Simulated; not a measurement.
RbH

```yaml
crystal:
  lattice:
    - [0.00000, 3.56842, 0.00000]
    - [0.00000, 0.00000, 3.56842]
    - [3.63300, 0.00000, 0.00000]
  atoms:
    - { symbol: Rb, position: [0.00000, 0.00000, 0.00000] }
    - { symbol: H, position: [0.50000, 0.50000, 0.50000] }
```

Space group P4/mmm; started from the CsCl prototype, which need not be the ambient phase; changed on purpose from its base cell (uniaxial x strain +1.8%).

All numbers below come from DFT, PBE, plane waves, PAW.

Predict the valence pseudo-density and electron localisation function between the atoms.

Rb–H (3.11 Å): the density is about 0.07 e/Å³ at the midpoint; the ELF climbs to about 1 towards the hydrogen.

Metal or insulator at this level of theory?

It is gapped, with a Kohn–Sham gap of 2.3 eV on the k-point mesh (the band edges may lie off the mesh, which would make the gap smaller).

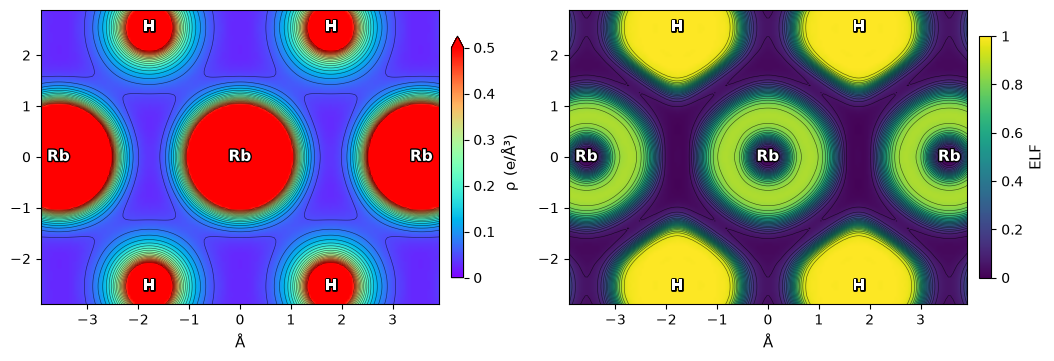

Computed valence pseudo-density and electron localisation function on the (011̄) plane of the conventional cell, in this order. 

Core electrons are frozen (PAW), and the valence fields are smoothed inside the atomic spheres.

Cost: the PBE single point behind this (2 atoms in its input) took 4.5 s of wall time on 4 threads (processor not recorded). The command was `dft run input.yaml --threads 4 --pin off --max-ram 3686MiB --backend cpu --events-out ev --progress --plain --runs-dir out`. The program was a development build.
